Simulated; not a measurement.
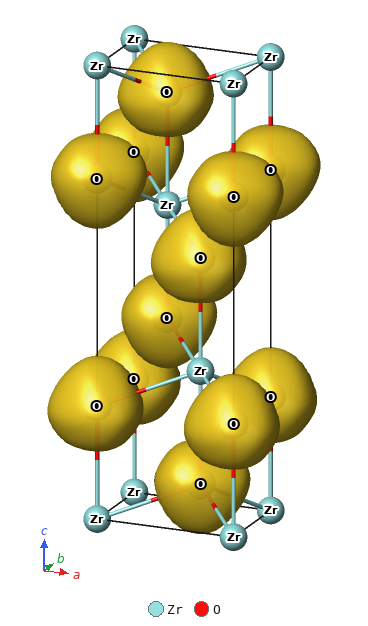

*ZrO$_{2}$. Isosurface of the electron localisation function at 0.6 (yellow), seen slightly off an axis. Only the valence region is drawn (cores and ρ < 0.01 e/Å³ removed). Sticks mark near contacts.*

Space group R-3m; started from the fluorite prototype, which need not be the ambient phase; changed on purpose from its base cell (shear 111 strain +2.5%); computed pressure about −9 GPa in this cell.

The calculation used DFT, HSE06, plane waves, PAW.

Q: Where are the electrons localised?

A: At this value the surface marks out six regions wrapped around O (the valence shell of each), counted in one cell of 9 atoms. Regions shared between cells count once. Along the contacts the grid gives the following. Zr–O (2.21 Å): the ELF peaks at about 0.85 in the valence shell of O, 0.6 Å from its nucleus, and drops to about 0.20 between the two atoms (no shared electron pair shows on this line).

Q: Does the calculation give a band gap?

A: It is gapped, with a Kohn–Sham gap of 4.9 eV on the k-point mesh (the band edges may lie off the mesh, which would make the gap smaller).

Run time: the HSE06 single point behind this (3 atoms in its input) took 40 s on 2 threads of Intel Xeon 6975P-C (Granite Rapids), with a peak memory of 1.3 GiB. Launch command: `dft run input.yaml --threads 2 --pin off --max-ram 2211MiB --backend cpu --events-out ev --progress --plain --runs-dir out`. The host was shared, so the time is rough. The program was a development build.
